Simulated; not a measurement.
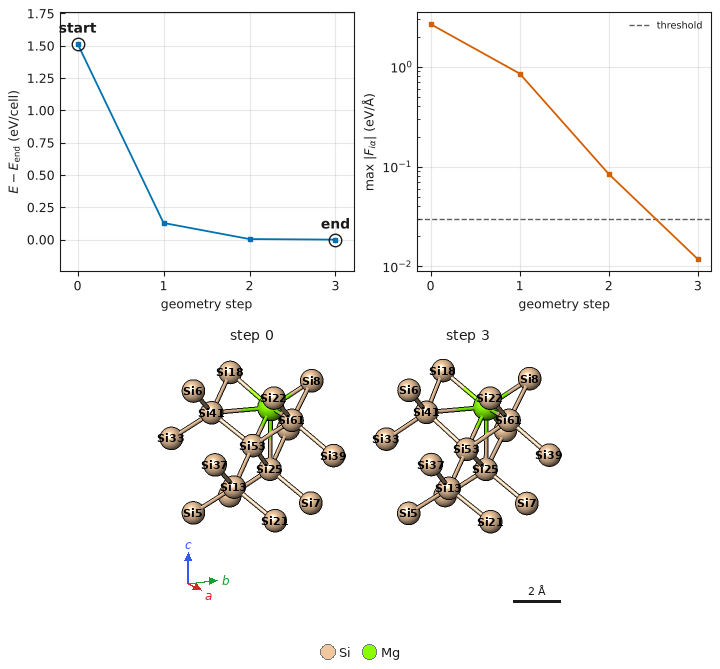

First and last geometry of a relaxation of a defect cell of composition Si64Mg (cell charge +1), with the history of the run. The picture is a ball-and-stick view of the atoms within 4.2 Å of the atom that moves most (axes of the cell of the calculation (origin shifted)), seen slightly off an axis.

The calculation used DFT, PBEsol, PAW, plane waves. (plane-wave cutoff 420 eV; k-point mesh 1 × 1 × 1; mesh shifted by (0.25, 0.25, 0.25); collinear spin; atoms relaxed in a fixed cell; force threshold 0.03 eV/Å; at most 80 steps)

**What do the curves and the structures tell?**

It converged. The energy falls by 1.516 eV per cell of the calculation in 3 geometry steps. The largest force component goes from 2.7 to 0.012 eV/Å. A Si atom moves most: 0.19 Å along [1 −2 −3]. By element the largest moves are Si 0.19 Å, Mg 0.04 Å. The cell stays as it was. Near-neighbour distances that change, for instance: Mg–Si 2.299 → 2.500 Å, Si–Si 2.259 → 2.440 Å, Mg–Si 2.347 → 2.506 Å, Mg–Si 2.377 → 2.502 Å. Among the angles between lasting bonds that change: Si–Si–Si 106.9° → 114.6°, Si–Si–Si 105.8° → 112.3°, Si–Si–Si 108.8° → 114.6°. The run took 4.4 s on 1 × NVIDIA GB200 with 8 threads of Arm Neoverse-V2, peak memory 1.8 GiB.

Limits of the set-up: the cell is charged, on a uniform background, and energies carry no finite-size correction.
